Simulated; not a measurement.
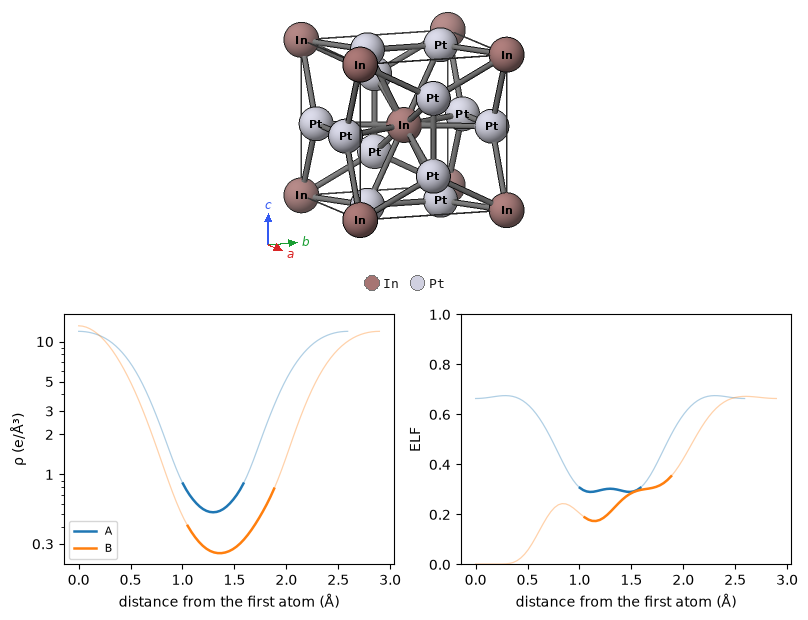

InPt₃. Valence pseudo-density and electron localisation function along straight lines between neighbouring atoms. Thin, pale parts lie inside the atomic spheres. The structure is drawn too.

Space group Pm-3n; started from the A15_223 prototype, which need not be the ambient phase.

Theory: DFT PBE, scalar-relativistic, plane waves, PAW.

Core electrons are frozen (PAW), and the valence fields are smoothed inside the atomic spheres.

Q: Which curve belongs to which contact (In–Pt and Pt–Pt)? The first atom named is at distance zero.

A: Curve A: Pt–Pt (2.59 Å): ρ at the midpoint is about 0.52 e/Å³; the ELF is about 0.30 at the midpoint (no localised pair shows between them). Curve B: In–Pt (2.90 Å): ρ is about 0.26 e/Å³ halfway; the ELF is about 0.25 at the midpoint; no shared electron pair shows on this line.

Cost: the PBE cell relaxation behind this (8 atoms in its input) took 24 s on one thread of Intel Xeon 6975P-C (Granite Rapids), with a peak memory of 0.62 GiB. The host was shared, and the program was a development build.
